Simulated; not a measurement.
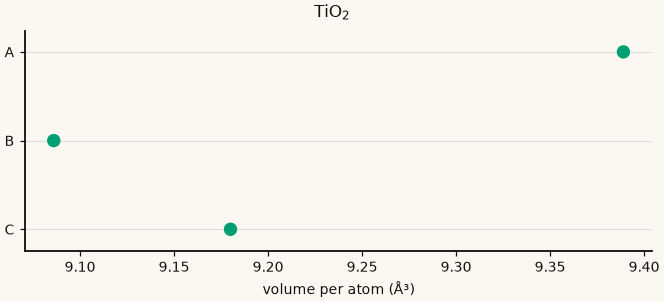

The plot gives the computed volume per atom by functional for TiO₂. The labels are replaced by letters. In alphabetical order the cases are: PBE; PBEsol; r2SCAN.

Computed with an electronic-structure code: relaxed lattice of one prototype by several density functionals, zero stress, symmetry kept, spin-unpolarised plane waves.

```json
{"setting": "prototype", "value": "cubic fluorite host"}
{"setting": "atoms in cell", "value": "3"}
{"setting": "periodic directions", "value": "3"}
```

**Which letter stands for which functional?**

A: PBE (9.389 Å³); B: PBEsol (9.086 Å³); C: r2SCAN (9.180 Å³).

Time and hardware: 3 timed runs behind this (inputs of 3 atoms) took 2.2 to 5.6 s of wall time each, on 2 threads of AMD EPYC 7R13 (Zen 3). The machines were shared with other jobs. The program was a development build.
